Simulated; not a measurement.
System: zincblende NaH, space group F-43m, 2 atoms in the primitive cell; at the first point, cubic a = 5.193 Å, relaxed at zero pressure beforehand. The cell is squeezed uniformly and kept in this structure, whether or not it stays the stable one. Method: r2SCAN, all-electron LAPW, no spin polarisation, no spin-orbit coupling, 16×16×16 k mesh, Fermi-Dirac smearing of 0.1 eV.

How will the gap change from 0 GPa to 92 GPa?

Answer. The gap grows from 4.05 eV at 0 GPa to 4.78 eV at 92 GPa.

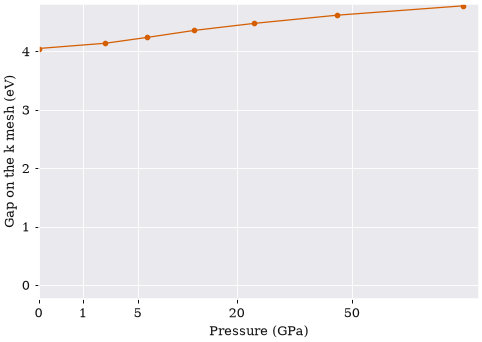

Smallest gap on the k mesh (the pressure axis goes as the square root).

```csv
pressure,gap (eV),V/V0
0 GPa,4.05,1.00
2.3 GPa,4.14,0.90
6 GPa,4.24,0.80
12 GPa,4.36,0.70
24 GPa,4.48,0.60
45 GPa,4.62,0.50
92 GPa,4.78,0.40
```

LDA, GGA and most meta-GGA functionals understate gaps. The usual form of NaH is rocksalt.

Cost: 7 timed runs behind this (inputs of 2 atoms) took 12 to 20 s of wall time each (median 13 s), on one thread of Intel Xeon Platinum 8259CL (Skylake/Cascade Lake). The hosts were shared with other jobs. The program was a development build.
